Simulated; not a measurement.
**MnCl2: density, localisation and related maps**

```yaml
crystal:
  lattice:
    - [5.99522, 0.00000, 0.00000]
    - [0.00000, 5.99522, 0.00000]
    - [0.00000, 0.00000, 3.94097]
  atoms:
    - { symbol: Mn, position: [0.00000, 0.00000, 0.00000] }
    - { symbol: Mn, position: [0.50000, 0.50000, 0.50000] }
    - { symbol: Cl, position: [0.30400, 0.30400, 0.00000] }
    - { symbol: Cl, position: [0.69600, 0.69600, 0.00000] }
    - { symbol: Cl, position: [0.80400, 0.19600, 0.50000] }
    - { symbol: Cl, position: [0.19600, 0.80400, 0.50000] }
```

Space group P4₂/mnm (the run itself found Cmmm); built by placing these elements on a known structure type; computed pressure about −3 GPa in this cell; site moments Mn: +4.5 μB and −4.5 μB in one cell of 6 atoms (antiferromagnetic in this solution, which needn't be the ground state, with nearest magnetic neighbours parallel and the sign changing further off); spin-polarised.

Theory: DFT, PAW plane waves, r2SCAN.

In a PAW calculation such maps are meaningful between the atoms, not at the nuclei.

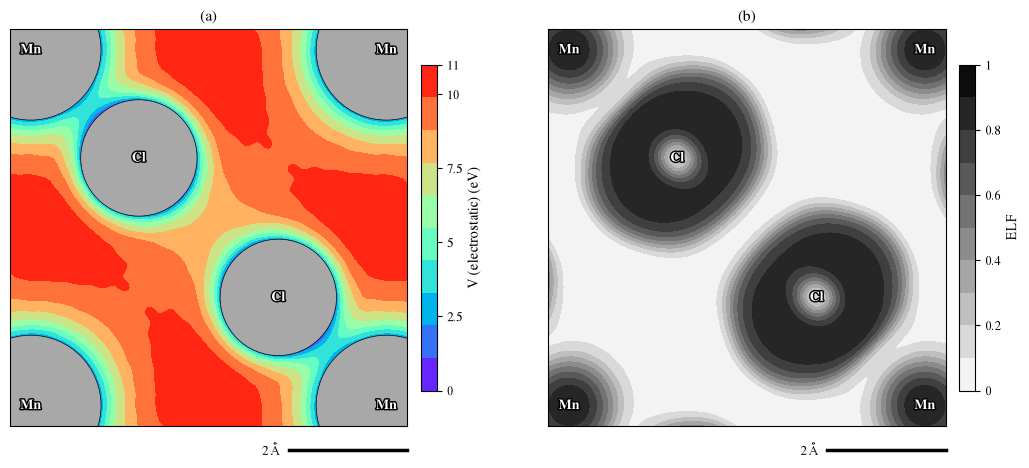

Figure 1. (a) electrostatic potential (local pseudopotential plus Hartree) felt by an electron; (b) ELF on the (001) plane of the conventional cell. Grey discs cover the atomic cores in the potential map.

> Read the bonding off the picture.

- Atoms in the plane: Mn and Cl.
- Mn–Cl (2.58 Å): the ELF peaks at about 0.90 in the valence shell of Cl, 0.8 Å from its nucleus, and is about 0.35 at the midpoint.
- The features right at Mn lie inside the PAW spheres, where the map follows smoothed inner orbitals and isn't to be read closely.
- Outside the cores the potential energy rises away from the atoms and is highest about 2.2 Å from the nearest atoms; its zero is arbitrary.

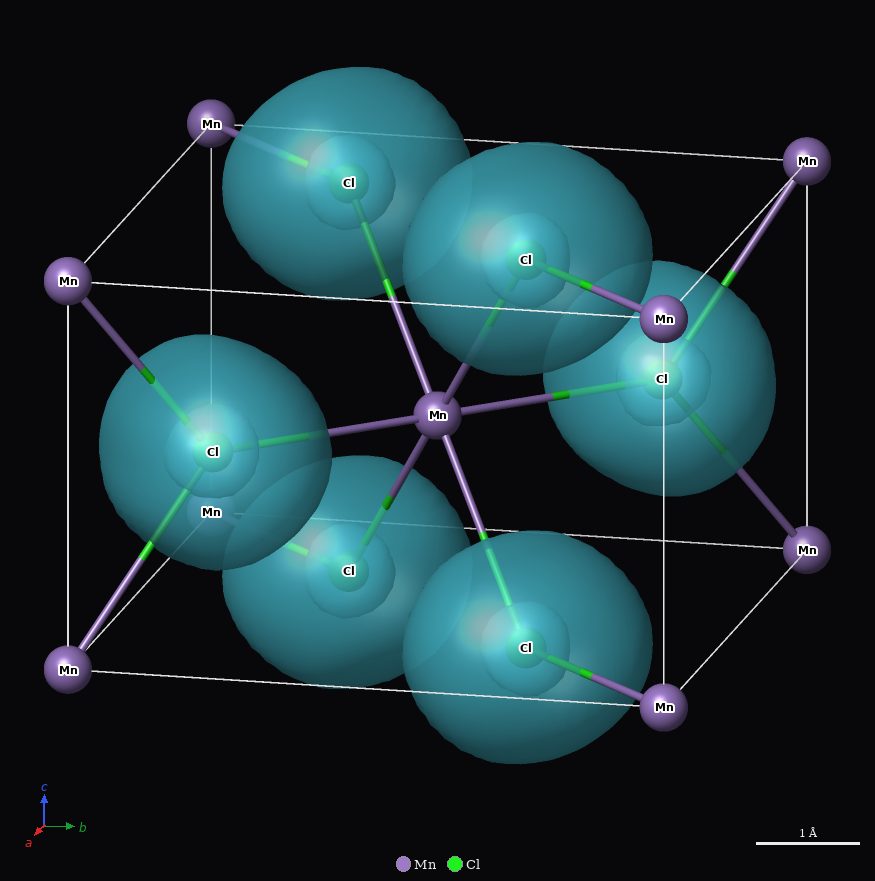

Figure 2. Isosurface of the ELF at 0.75 (cyan), seen slightly off an axis. Core shells are left out. Sticks mark near contacts.

> What do the ELF domains correspond to?

At this value the surface marks out four regions wrapped around Cl (the valence shell of each), counted in one cell of 6 atoms. Any copies at cell faces, edges or corners count once.

> Metal or insulator at this level of theory?

It is gapped, with a Kohn–Sham gap of 3.3 eV at the computed k-points (the band edges may lie off the mesh, which would make the gap smaller).

> Which way does charge flow, and how much by Bader's partition?

Electrons move from Mn towards Cl. Bader charges: Mn +1.46 and Cl −0.73 e.

Timing: the run behind this (6 atoms in its input) took 99 s on one thread (processor not recorded). The program was a development build.
